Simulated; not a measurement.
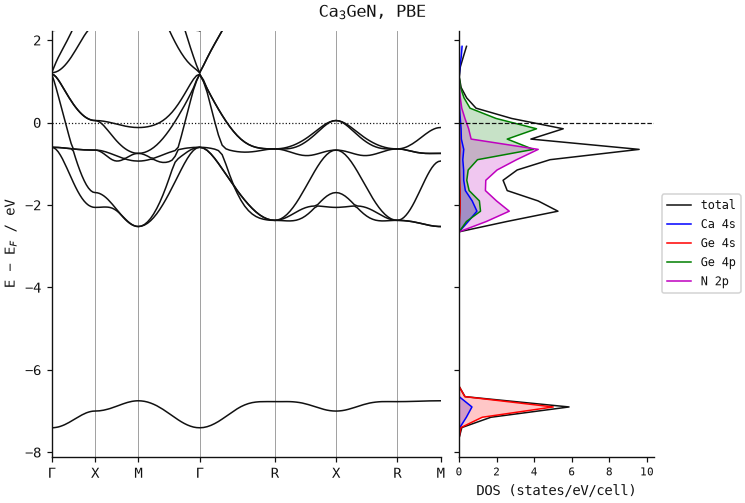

Band structure and density of states of Ca3GeN, space group Pm-3m, 5 atoms in the cell. DFT with PBE, PAW plane waves, no spin polarisation, 6×6×6 k mesh, Fermi-Dirac smearing of 0.011 eV. Energies are counted from the Fermi level. The path runs straight from each named point to the next. The partial curves are projected on Löwdin-orthogonalised atomic shells; they sum to less than the total at higher energies, where shells without a projector contribute.

A metal: 3 bands cross the Fermi level along this path. The density of states at the Fermi level isn't well fixed here: it changes fast, and within 0.3 eV it runs from 1.3 to 5.5 per eV and cell. The tallest peak in the window is at −0.7 eV; by projected weight it is N 2p (50 %) and Ge 4p (45 %).

The structure was built from a prototype or by substitution, so it need not be a known phase. The electron count is odd and the run has no spin polarisation, so a magnetic state may lie lower.

Time and hardware: the run behind this (5 atoms in its input) took 19 s of wall time on one thread of AMD EPYC 9R45 (Zen 5), with a peak memory of 0.51 GiB. The host was shared with other jobs. The program was a development build.
